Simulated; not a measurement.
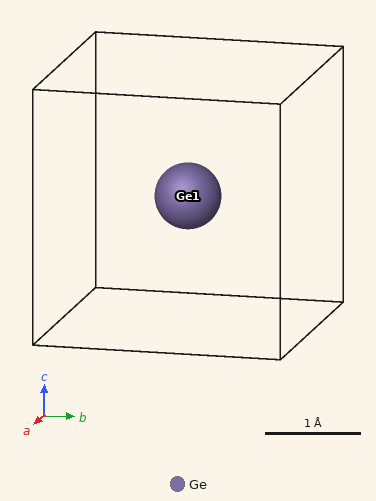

Figure 1. The starting structure (ball-and-stick view of the cell of the calculation, seen slightly off an axis; atoms are numbered from 1 in the order of the input). An atom can appear more than once, as a periodic image. Near neighbours in the periodic cell (some may lie outside the picture): Ge has 6 Ge at 2.69 to 2.77 Å.

**Geometry relaxation of Ge**

- system: Ge (1 atom in the cell)
- method: DFT PBE, scalar-relativistic, plane waves, PAW, no spin polarisation

The structure was made by a generator, so it may or may not be a known phase. Figures and captions count atoms from 1; the log counts them from 0 in places.

### Log
```
Engine: dft, x86_64-unknown-linux-gnu
Pseudopotentials: kind: paw
Pseudopotential: Ge, paw, valence charge 14, recommended cutoff 420 eV (normal), Ge.paw
Functional definition: PBE
  parameter kappa = 0.804
  parameter beta = 0.06672455060314922
  exchange = pbe_x(kappa = kappa, mu = beta*pi^2/3)
  correlation = pbe_c(beta = beta)
Crystal: 1 atoms, lattice volume = 20.010 Å³
Basis set: ecut = 420 eV, 405 PW (Γ), exchange–correlation on 36×36×40 points (8 copies of the dense FFT grid, shifted against one another)
Bands: 11, of which v1, the nominal top of the filled ones, is band 7 counted from 1 (6 counted from 0)
Symmetry: 16 space group operations
Space group: P4/mmm (ITA 123), of the structure as read, at distance tolerance 2.7e-5 Å
k-points: 726 of 8000
Non-local potential: Ge, projectors of the file, l = 0: 2, l = 1: 2, l = 2: 3, l = 3: 1
PAW form: soft (Blöchl's): semilocal exchange-correlation on the pseudo side does not see the compensation charge
PAW one-centre angular grid: Ge, 590 points (default); XC on 64 Gauss nodes
Initial density: superposition of atomic densities (neutral atoms: chi_scale 0, normalization atom), corrected by the library's trained network
Initial wavefunctions: pseudopotential atomic-orbital guess
Functional: x = pbe(κ = 0.804, μ = 0.2195149727645171), c = pbe(β = 0.06672455060314922)
SCF iter   1: F=—  HF=-4294.734167 eV  |F-HF|=—  |Δ(HF+E_count)|=         —  Δρ=1.12e-3  dr2=1.71e-4  ethr=1.77e-3  ⟨swp⟩=5.1  Hψ=46105  notcnv=0
preconditioner: auto → none  [metal: Δε(μ)=0.016 eV  Ē_g=27.124 eV  σ=0.100 eV  W_gap=0.09  n_scr=6 (ndim 8)  ℏωp=31.1 eV  f_vac=0.000  D(μ)=0.54/eV (n_scr^D=0)  sad-step TF]
SCF iter   2: F=—  HF=-4294.734056 eV  |F-HF|=—  |Δ(HF+E_count)|=   1.12e-4  Δρ=8.28e-4  dr2=9.57e-5  ethr=1.22e-6  ⟨swp⟩=2.0  Hψ=18005  notcnv=0
SCF iter   3: F=—  HF=-4294.734149 eV  |F-HF|=—  |Δ(HF+E_count)|=   9.38e-5  Δρ=2.90e-4  dr2=1.20e-5  ethr=6.83e-7  ⟨swp⟩=2.7  Hψ=12776  notcnv=0
SCF iter   4: F=—  HF=-4294.734160 eV  |F-HF|=—  |Δ(HF+E_count)|=   1.08e-5  Δρ=7.91e-5  dr2=6.77e-7  ethr=8.58e-8  ⟨swp⟩=2.0  Hψ=9305  notcnv=0
iter 5 did not close the SCF: its close was put off for the readings that it lacked (scf_convergence_deferred on its scf_iter line)
SCF iter   5: F=-4294.734159 eV  HF=-4294.734159 eV  |F-HF|=1.11e-9  |Δ(HF+E_count)|=   7.61e-7  Δρ=6.09e-6  dr2=3.05e-9  ethr=4.83e-9  ⟨swp⟩=2.0  Hψ=12995  notcnv=0
SCF iter   6: F=-4294.734159 eV  HF=-4294.734159 eV  |F-HF|=6.97e-10  |Δ(HF+E_count)|=   2.59e-9  Δρ=1.50e-6  dr2=2.95e-10  ethr=2.18e-11  ⟨swp⟩=4.3  Hψ=36917  notcnv=0
SCF 1 converged in 6 iterations: F = -4294.734159 eV  dr2 = 2.95e-10
  greatest PAW one-centre occupation: 0.998 electrons in one spin orbital (limit 2), on the Ge atom at site 0 (counted from 0), in its partial waves of l = 2
relax step   1: F+E_penalty+E_count = -4294.73415942 eV  Δ(F+E_penalty+E_count) = +0.000e0 eV  max|allowed force component| = 0.000e0 eV/Å  Δτ_max = 0.0000 Å  P = -0.174 GPa  Ω = 20.010 Å³  (6 SCF iters, dr2 threshold 1.00e-7 eV, accepted)
Crystal: 1 atoms, lattice volume = 19.901 Å³
Basis set: ecut = 420 eV, 389 PW (Γ), exchange–correlation on 36×36×40 points (8 copies of the dense FFT grid, shifted against one another)
Initial density: handed on by an earlier stage of this run
Initial wavefunctions: those handed on with the density
iter 1 solved again at ethr=2.23e-6 eV; its pass at ethr=3.10e-3 eV (dr2=3.12e-4 eV) is discarded
SCF iter   1: F=—  HF=-4294.736988 eV  |F-HF|=—  |Δ(HF+E_count)|=         —  Δρ=1.09e-3  dr2=3.06e-4  ethr=2.23e-6  ⟨swp⟩=1.8  Hψ=60319  notcnv=0
preconditioner: auto → none  [metal: Δε(μ)=0.007 eV  Ē_g=27.149 eV  σ=0.100 eV  W_gap=0.04  n_scr=6 (ndim 8)  ℏωp=31.1 eV  f_vac=0.000  D(μ)=0.53/eV (n_scr^D=0)]
SCF iter   2: F=—  HF=-4294.736892 eV  |F-HF|=—  |Δ(HF+E_count)|=   9.64e-5  Δρ=3.48e-4  dr2=2.76e-5  ethr=2.19e-6  ⟨swp⟩=1.2  Hψ=8222  notcnv=0
SCF iter   3: F=—  HF=-4294.736915 eV  |F-HF|=—  |Δ(HF+E_count)|=   2.33e-5  Δρ=4.27e-5  dr2=2.16e-7  ethr=1.97e-7  ⟨swp⟩=1.6  Hψ=8577  notcnv=0
SCF iter   4: F=-4294.736915 eV  HF=-4294.736915 eV  |F-HF|=7.77e-8  |Δ(HF+E_count)|=   1.94e-7  Δρ=1.61e-5  dr2=2.68e-8  ethr=7.14e-10  ⟨swp⟩=8.0  Hψ=54458  notcnv=0
SCF 2 converged in 4 iterations: F = -4294.736915 eV  dr2 = 2.68e-8
relax step   2: F+E_penalty+E_count = -4294.73691540 eV  Δ(F+E_penalty+E_count) = -2.756e-3 eV  max|allowed force component| = 0.000e0 eV/Å  Δτ_max = 0.0000 Å  P = +0.101 GPa  Ω = 19.901 Å³  energy of the carried Pulay correction = +2.091e-5 eV  (4 SCF iters, dr2 threshold 1.00e-7 eV, accepted)
Crystal: 1 atoms, lattice volume = 19.980 Å³
iter 1 solved again at ethr=1.57e-6 eV; its pass at ethr=3.10e-3 eV (dr2=2.20e-4 eV) is discarded
SCF iter   1: F=—  HF=-4294.737472 eV  |F-HF|=—  |Δ(HF+E_count)|=         —  Δρ=8.69e-4  dr2=1.97e-4  ethr=1.57e-6  ⟨swp⟩=2.0  Hψ=60149  notcnv=0
preconditioner: auto → none  [metal: Δε(μ)=0.015 eV  Ē_g=27.123 eV  σ=0.100 eV  W_gap=0.08  n_scr=6 (ndim 8)  ℏωp=31.1 eV  f_vac=0.000  D(μ)=0.51/eV (n_scr^D=0)]
SCF iter   2: F=—  HF=-4294.737410 eV  |F-HF|=—  |Δ(HF+E_count)|=   6.17e-5  Δρ=2.80e-4  dr2=1.80e-5  ethr=1.41e-6  ⟨swp⟩=1.2  Hψ=8212  notcnv=0
SCF iter   3: F=—  HF=-4294.737431 eV  |F-HF|=—  |Δ(HF+E_count)|=   2.03e-5  Δρ=3.54e-5  dr2=1.40e-7  ethr=1.28e-7  ⟨swp⟩=1.6  Hψ=8533  notcnv=0
SCF iter   4: F=-4294.737431 eV  HF=-4294.737431 eV  |F-HF|=2.75e-8  |Δ(HF+E_count)|=   1.23e-7  Δρ=9.67e-6  dr2=1.06e-8  ethr=7.14e-10  ⟨swp⟩=8.0  Hψ=54272  notcnv=0
SCF 3 converged in 4 iterations: F = -4294.737431 eV  dr2 = 1.06e-8
relax step   3: F+E_penalty+E_count = -4294.73743084 eV  Δ(F+E_penalty+E_count) = -5.154e-4 eV  max|allowed force component| = 0.000e0 eV/Å  Δτ_max = 0.0000 Å  P = -0.187 GPa  Ω = 19.980 Å³  energy of the carried Pulay correction = +9.018e-6 eV  (4 SCF iters, dr2 threshold 1.00e-7 eV, accepted)
Crystal: 1 atoms, lattice volume = 19.898 Å³
iter 1 solved again at ethr=3.29e-8 eV; its pass at ethr=3.10e-3 eV (dr2=4.61e-6 eV) is discarded
SCF iter   1: F=—  HF=-4294.737473 eV  |F-HF|=—  |Δ(HF+E_count)|=         —  Δρ=1.65e-4  dr2=5.54e-6  ethr=3.29e-8  ⟨swp⟩=2.0  Hψ=57892  notcnv=0
preconditioner: auto → none  [metal: Δε(μ)=0.034 eV  Ē_g=27.146 eV  σ=0.100 eV  W_gap=0.19  n_scr=6 (ndim 8)  ℏωp=31.1 eV  f_vac=0.000  D(μ)=0.50/eV (n_scr^D=0)]
SCF iter   2: F=—  HF=-4294.737498 eV  |F-HF|=—  |Δ(HF+E_count)|=   2.51e-5  Δρ=7.15e-5  dr2=7.79e-7  ethr=3.29e-8  ⟨swp⟩=1.8  Hψ=8910  notcnv=0
SCF iter   3: F=-4294.737498 eV  HF=-4294.737498 eV  |F-HF|=7.14e-9  |Δ(HF+E_count)|=   1.90e-7  Δρ=1.27e-5  dr2=2.31e-8  ethr=7.14e-10  ⟨swp⟩=5.2  Hψ=41899  notcnv=0
SCF 4 converged in 3 iterations: F = -4294.737498 eV  dr2 = 2.31e-8
relax step   4: F+E_penalty+E_count = -4294.73749782 eV  Δ(F+E_penalty+E_count) = -6.698e-5 eV  max|allowed force component| = 0.000e0 eV/Å  Δτ_max = 0.0000 Å  P = +0.087 GPa  Ω = 19.898 Å³  energy of the carried Pulay correction = +2.281e-5 eV  (3 SCF iters, dr2 threshold 1.00e-7 eV, accepted)
Crystal: 1 atoms, lattice volume = 19.923 Å³
iter 1 solved again at ethr=1.92e-9 eV; its pass at ethr=3.10e-3 eV (dr2=2.68e-7 eV) is discarded
SCF iter   1: F=—  HF=-4294.737476 eV  |F-HF|=—  |Δ(HF+E_count)|=         —  Δρ=4.06e-5  dr2=3.33e-7  ethr=1.92e-9  ⟨swp⟩=2.0  Hψ=57917  notcnv=0
preconditioner: auto → none  [metal: Δε(μ)=0.036 eV  Ē_g=27.139 eV  σ=0.100 eV  W_gap=0.20  n_scr=6 (ndim 8)  ℏωp=31.1 eV  f_vac=0.000  D(μ)=0.50/eV (n_scr^D=0)]
SCF iter   2: F=—  HF=-4294.737502 eV  |F-HF|=—  |Δ(HF+E_count)|=   2.58e-5  Δρ=1.56e-5  dr2=4.04e-8  ethr=1.92e-9  ⟨swp⟩=2.4  Hψ=11280  notcnv=0
SCF iter   3: F=-4294.737502 eV  HF=-4294.737502 eV  |F-HF|=3.83e-10  |Δ(HF+E_count)|=   6.45e-9  Δρ=4.16e-6  dr2=1.74e-9  ethr=2.81e-10  ⟨swp⟩=6.3  Hψ=33442  notcnv=0
SCF 5 converged in 3 iterations: F = -4294.737502 eV  dr2 = 1.74e-9
relax step   5: F+E_penalty+E_count = -4294.73750171 eV  Δ(F+E_penalty+E_count) = -3.887e-6 eV  max|allowed force component| = 0.000e0 eV/Å  Δτ_max = 0.0000 Å  P = +0.003 GPa  Ω = 19.923 Å³  energy of the carried Pulay correction = +1.851e-5 eV  (3 SCF iters, dr2 threshold 3.93e-8 eV, accepted)
Basis set: ecut = 420 eV, 389 PW (Γ), exchange–correlation on 40×40×40 points (8 copies of the dense FFT grid, shifted against one another)
Initial wavefunctions: pseudopotential atomic-orbital guess (no wavefunctions were taken with the density)
iter 1 solved again at ethr=4.21e-8 eV; its pass at ethr=3.10e-3 eV (dr2=5.89e-6 eV) is discarded
SCF iter   1: F=—  HF=-4294.736501 eV  |F-HF|=—  |Δ(HF+E_count)|=         —  Δρ=8.12e-4  dr2=2.77e-6  ethr=4.21e-8  ⟨swp⟩=2.9  Hψ=64276  notcnv=0
preconditioner: auto → none  [metal: Δε(μ)=0.036 eV  Ē_g=27.140 eV  σ=0.100 eV  W_gap=0.20  n_scr=6 (ndim 8)  ℏωp=31.1 eV  f_vac=0.000  D(μ)=0.50/eV (n_scr^D=0)]
SCF iter   2: F=—  HF=-4294.737253 eV  |F-HF|=—  |Δ(HF+E_count)|=   7.52e-4  Δρ=4.06e-4  dr2=6.90e-7  ethr=1.98e-8  ⟨swp⟩=1.9  Hψ=8964  notcnv=0
SCF iter   3: F=—  HF=-4294.737484 eV  |F-HF|=—  |Δ(HF+E_count)|=   2.31e-4  Δρ=1.69e-5  dr2=1.01e-8  ethr=4.93e-9  ⟨swp⟩=1.9  Hψ=8838  notcnv=0
SCF iter   4: F=—  HF=-4294.737484 eV  |F-HF|=—  |Δ(HF+E_count)|=   3.19e-7  Δρ=2.24e-6  dr2=3.15e-10  ethr=7.20e-11  ⟨swp⟩=2.0  Hψ=13088  notcnv=0
SCF iter   5: F=—  HF=-4294.737484 eV  |F-HF|=—  |Δ(HF+E_count)|=  3.84e-10  Δρ=4.91e-7  dr2=3.66e-11  ethr=2.25e-12  ⟨swp⟩=2.0  Hψ=13065  notcnv=0
SCF iter   6: F=-4294.737484 eV  HF=-4294.737484 eV  |F-HF|=1.82e-12  |Δ(HF+E_count)|=  7.28e-12  Δρ=3.84e-8  dr2=1.47e-13  ethr=1.00e-12  ⟨swp⟩=5.0  Hψ=27646  notcnv=0
SCF 6 converged in 6 iterations: F = -4294.737484 eV  dr2 = 1.47e-13
relax step   6: F+E_penalty+E_count = -4294.73748441 eV  Δ(F+E_penalty+E_count) = +1.730e-5 eV  max|allowed force component| = 0.000e0 eV/Å  Δτ_max = 0.0000 Å  P = +0.003 GPa  Ω = 19.923 Å³  stress off target by 5.48e-3 GPa  SCF on the basis re-selected at this cell (its energy is not comparable with the rows above)  (6 SCF iters)
```

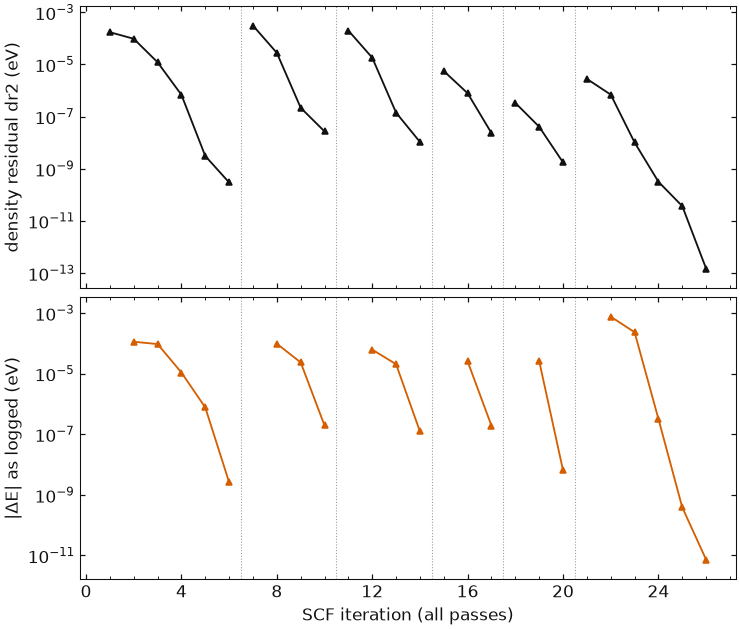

Figure 2. Convergence of the self-consistent field: density residual dr2 and size of the energy change against the SCF iteration. The dotted lines part the SCF passes of the relaxation: geometry steps, rejected trials and re-solves on a re-selected basis. The 6 passes take 3 to 6 iterations each, 26 in all.

```
basis re-selected at this cell: Δ(F+E_penalty+E_count) = +1.730e-5 eV, ΔP = +0.001 GPa vs the last step (what re-selecting the basis moved, of the pressure what is left beyond the Pulay correction that the steps carried, after the strain that the cell walked since its last selection, with what the two solves' SCF thresholds leave and, on support functions, any second-order correction that the steps lacked; it is no measure of the basis error at this ecutwfc). The dense FFT grid was sized anew with the basis: this SCF ran on 20×20×20 points, the steps before it on 18×18×20, so part of this shift can come from that change (see relax.cell in the input reference). This SCF's stress stands 5.48e-3 GPa from its target on what of the cell is left free (relax.cell.stress_tol is 5.00e-2 GPa) and its largest allowed force component is 0.00e0 eV/Å (relax.f_tol is 1.00e-2 eV/Å): within both
SCF converged after 6 iterations
Free energy (F): -4294.737484 eV
Harris-Foulkes:  -4294.737484 eV  (|F-HF|=1.82e-12)
Internal energy: -4294.734981 eV  (E = F + TS)
E sigma→0 (E₀):  -4294.736233 eV
Entropy (-TS):   -0.002503 eV (-2.503 meV/atom)
Fermi energy:    9.978929 eV
--- Per-component energies (eV) ---
  E_band       = -125.749550
  E_kinetic    = 110.413188
  E_local      = -2223.647333  (includes V_loc(G=0)·N_el)
  E_nonlocal   = 416.384019
  E_hartree    = 972.185430
  E_xc         = -75.427920
  E_vxc        = -64.365433  (∫ρ·V_xc dr)
  E_paw        = -2017.689965  (= ΣΔE_a)
  E_vpaw       = -308.905144  (= ΣTr[D̂ρ^β])
  E_aug_tail   = 0.000299  (compensation charges beyond the density's cutoff)
  E_ewald      = -1476.952697
  E_smearing   = -0.002503  (= −TS)
  E_closure    = 0.000000  (closes the sum)
  Σ components = -4294.737484   (vs F -4294.737484, Δ=0.00e0)
--- Forces (eV/Å), atoms counted from 1 ---
  atom   1  Ge    -0.00000000    -0.00000000     0.00000000
  max |Σ_I F_I| component: 1.26e-29 eV/Å
--- Stress (GPa, compression-positive) ---
        0.002167       0.000000       0.000000
        0.000000       0.002167       0.000000
        0.000000       0.000000       0.005484
  P = ⅓ Tr σ = 0.0033 GPa (0.033 kbar)
--- Band table (eV; the first three rows and the last of 726) ---
  k-point 0: bands = ["-14.6627", "-14.6627", "-14.4203", "-14.4203", "-14.4203", "-2.7319", "16.5784", "16.5784", "16.5796", "19.9652", "19.9659"]
  k-point 1: bands = ["-14.6623", "-14.6580", "-14.4219", "-14.4219", "-14.4202", "-2.6830", "15.7710", "16.6254", "16.6254", "20.0085", "20.6103"]
  k-point 2: bands = ["-14.6614", "-14.6444", "-14.4264", "-14.4264", "-14.4198", "-2.5367", "14.2449", "16.7651", "16.7651", "20.1380", "21.4010"]
  k-point 725: bands = ["-14.5613", "-14.5613", "-14.5613", "-14.3413", "-14.3413", "9.4357", "10.3260", "10.3265", "10.3265", "16.8687", "16.8687"]
--- Relaxed structure (5 steps of the walk, 5 accepted, 1 SCFs on fresh bases) ---
  F+E_penalty+E_count = -4294.73748441 eV   max|allowed force component| = 0.000e0 eV/Å   (the final SCF, on the basis selected at the relaxed cell)
  cell:  # Å, volume = 19.9227 Å³
    - [2.710945811778938, 8.943201566258778e-35, 0.0]
    - [8.943201566258778e-35, 2.710945811778938, 0.0]
    - [0.0, 0.0, 2.710858261607775]
  atoms:
    - { symbol: Ge, position: [0.49999999999999994, 0.49999999999999994, 0.4999999999999999] }
```

### Trajectory as extended XYZ (Å, eV, eV/Å), 6 frames, from step=1 to step=6
```
1
Lattice="2.6894 0.0000 0.0000 0.0000 2.6894 0.0000 0.0000 0.0000 2.7665" Properties=species:S:1:pos:R:3:forces:R:3 step=1 energy=-4294.73416 pressure_GPa=-0.17
Ge    1.3447    1.3447    1.3832    0.0000   0.0000   0.0000
1
Lattice="2.6995 0.0000 0.0000 0.0000 2.6995 0.0000 0.0000 0.0000 2.7309" Properties=species:S:1:pos:R:3:forces:R:3 step=2 energy=-4294.73692 pressure_GPa=0.10
Ge    1.3497    1.3497    1.3654    0.0000   0.0000   0.0000
1
Lattice="2.7159 0.0000 0.0000 0.0000 2.7159 0.0000 0.0000 0.0000 2.7088" Properties=species:S:1:pos:R:3:forces:R:3 step=3 energy=-4294.73743 pressure_GPa=-0.19
Ge    1.3579    1.3579    1.3544    0.0000   0.0000   0.0000
1
Lattice="2.7103 0.0000 0.0000 0.0000 2.7103 0.0000 0.0000 0.0000 2.7088" Properties=species:S:1:pos:R:3:forces:R:3 step=4 energy=-4294.73750 pressure_GPa=0.09
Ge    1.3552    1.3552    1.3544    0.0000   0.0000   0.0000
1
Lattice="2.7109 0.0000 0.0000 0.0000 2.7109 0.0000 0.0000 0.0000 2.7109" Properties=species:S:1:pos:R:3:forces:R:3 step=5 energy=-4294.73750 pressure_GPa=0.00
Ge    1.3555    1.3555    1.3554    0.0000   0.0000   0.0000
1
Lattice="2.7109 0.0000 0.0000 0.0000 2.7109 0.0000 0.0000 0.0000 2.7109" Properties=species:S:1:pos:R:3:forces:R:3 step=6 energy=-4294.73748 pressure_GPa=0.00
Ge    1.3555    1.3555    1.3554    0.0000   0.0000   0.0000
```

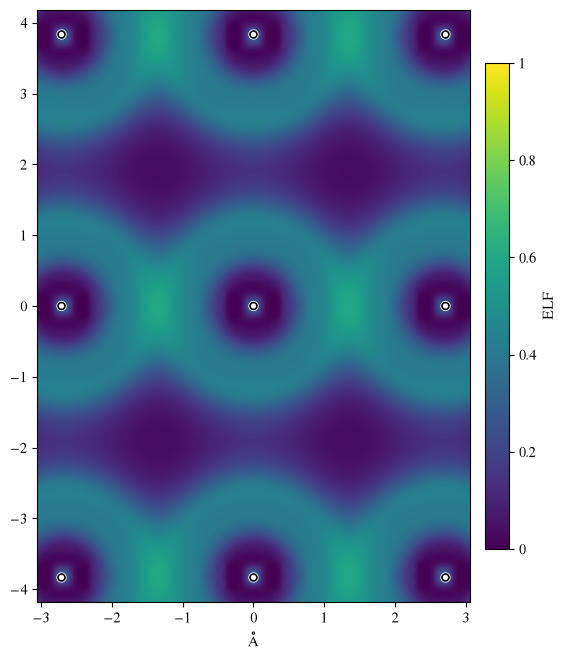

Figure 3. Electron localisation function on the (101) plane of the conventional cell. Circles mark the nuclei in the plane (Ge). The section cuts through Ge sites. Ge–Ge (2.71 Å): the ELF is about 0.60 at the midpoint, which marks metallic bonding. The fields are those of the smooth PAW valence density.

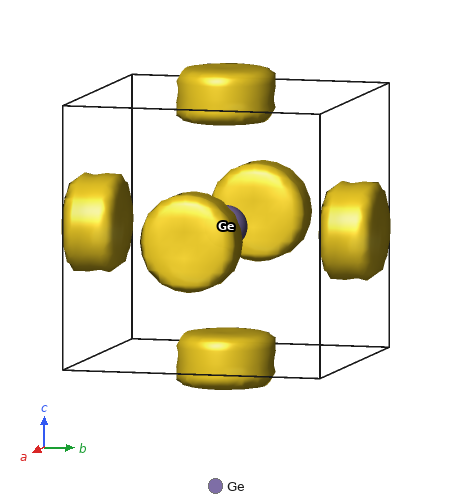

Figure 4. Isosurface of the electron localisation function at 0.5 (yellow), seen slightly off an axis. Core shells and regions of very low density are left out. Sticks mark near contacts. The outline is the cell set on symmetry axes. Along the contacts the grid gives the following. Ge–Ge (2.71 Å): the ELF is about 0.60 at the midpoint, which marks metallic bonding.

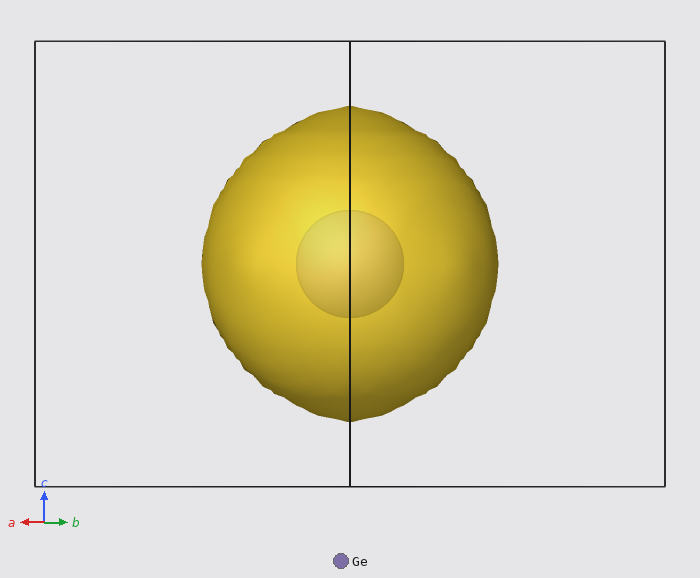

Figure 5. Isosurface of the valence electron density at 0.5 e/Å³ (yellow), seen along [110]. Sticks mark near contacts. The outline is the cell set on symmetry axes. At this value the density breaks into separate islands; it holds about 75 % of the electrons treated as valence (semicore included). It is pinched off along the Ge–Ge (2.71 Å) contacts. On the grid the lowest density along these lines, outside the cores, is 0.29 e/Å³ (Ge–Ge, 2.71 Å).

The run was set up as follows.

### Input file
```yaml
crystal:
  lattice:
    - [2.6894343716, 0.0, 0.0]
    - [0.0, 2.6894343716, 0.0]
    - [0.0, 0.0, 2.7664778188]
  atoms:
    - { symbol: Ge, position: [0.5, 0.5, 0.5] }
basis:
  ecutwfc: 420
kpoints:
  mp_grid: { grid: [20, 20, 20] }
hamiltonian:
  xc: pbe
scf:
  occupations: { method: gaussian, width: 0.1 }
output:
  forces: true
  stress: true
  eigenvalues: true
  write_density: true
  write_potential: true
  elf: true
  volumetric_format: npy
relax:
  adjacent_minimum: "off"
  f_tol: 0.01
  max_steps: 80
  cell: { stress_tol: 0.05 }
```

Launch command:
```bash
dft run input.yaml --threads 1 --pin off --max-ram 2560MiB --backend cpu --events-out ev --progress --plain --runs-dir out
```

### Key numbers

| quantity | value |
| --- | --- |
| outcome | converged |
| space group (tolerance 0.01 Å) | P4/mmm (123) → Pm-3m (221) |
| electrons treated | 14 |
| free energy | −4294.7375 eV |
| Fermi energy | 9.979 eV |
| gap on the k-point mesh | none (metallic) |
| pressure | 0.00 GPa |
| final volume | 19.92 Å³ |
| largest force (length of the vector) at the end | under 0.001 eV/Å |
| final cell | a = 2.711 Å, b = 2.711 Å, c = 2.711 Å, α = 90.00°, β = 90.00°, γ = 90.00° |
| hardware | 1 thread of Intel Xeon @ 2.50GHz (Skylake/Cascade Lake), 189 GiB of memory available, shared host |
| wall time | 2 min |
| peak memory | 0.49 GiB |
